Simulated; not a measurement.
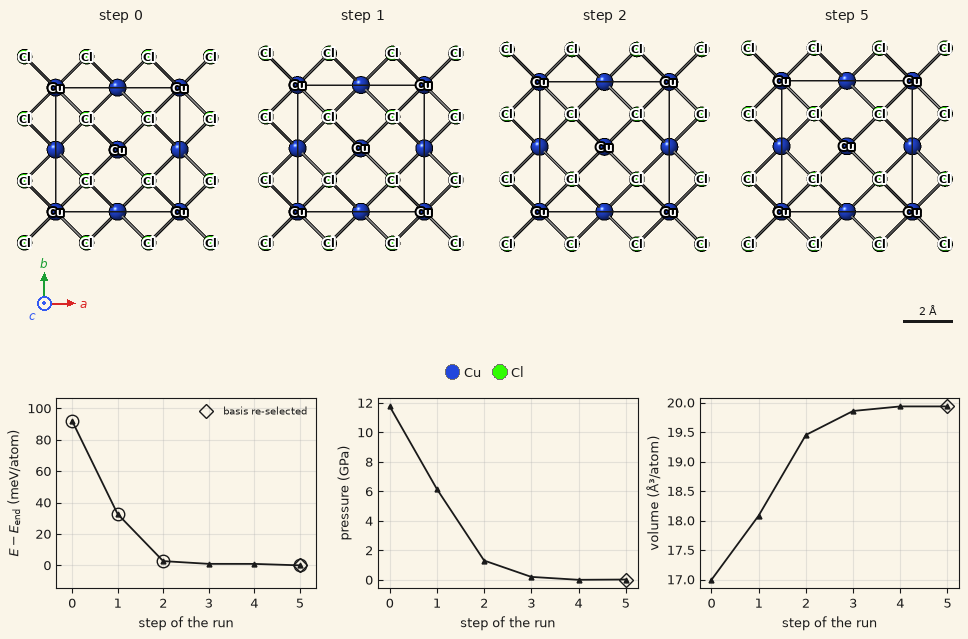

Frames of a relaxation of a crystal of CuCl (built on the zincblende type), marked on the history of the run. The picture is a ball-and-stick view of the conventional cell (4 times the calculation's cell), seen along the c axis. Lengths and directions refer to the drawn axes.

All numbers below come from DFT, PBE, plane waves, PAW. Settings: plane-wave cutoff 420 eV; k-point mesh 8 × 8 × 8; occupations fermi dirac; smearing width 0.02 eV; no spin polarisation; cell and atoms relaxed; force threshold 0.005 eV/Å.

What happens along the run?

The energy falls by 92.1 meV per atom in 4 accepted moves (5 points after the start). All forces vanish by symmetry, so only the cell relaxes. Pressure: 11.76 GPa at the start and 0.03 GPa at the end. The SCF was repeated once at an unchanged geometry on a basis and grid sized afresh for the cell, which shifted the energy by 0.9 meV per atom at most. The atoms keep their places relative to the cell (all moves are under 0.005 Å). The volume changes by +17.3 %, with a = b = c 5.142 → 5.423 Å (+5.5 %). Among the contacts that change: Cl–Cu 2.227 → 2.348 Å. The space group stays F-43m (No. 216). Energy changes below include the shifts from bases selected anew. From step 0 to 1: volume +6.4 %, energy −59.4 meV per atom. From step 1 to 2: volume +7.6 %, energy −30.0 meV per atom. From step 2 to 5: volume +2.5 %, energy −2.7 meV per atom.

| step | E − E(0), meV/atom | pressure, GPa | volume, Å³/atom | note |
| --- | --- | --- | --- | --- |
| 0 | 0.00 | 11.76 | 16.996 |  |
| 1 | -59.37 | 6.16 | 18.084 |  |
| 2 | -89.35 | 1.31 | 19.452 |  |
| 3 | -91.10 | 0.21 | 19.859 |  |
| 4 | -91.13 | 0.01 | 19.936 |  |
| 5 | -92.05 | 0.03 | 19.936 | same geometry, new basis |

Run time: the PBE relaxation behind this (2 atoms in its input) took 6.2 s of wall time on 2 threads of Arm Neoverse V1, with a peak memory of 0.31 GiB. The command was `dft run input.yaml --threads 2 --pin off --max-ram 2211MiB --backend cpu --events-out ev --progress --plain --runs-dir out`. The host was shared, so the time is rough. The program was a development build.
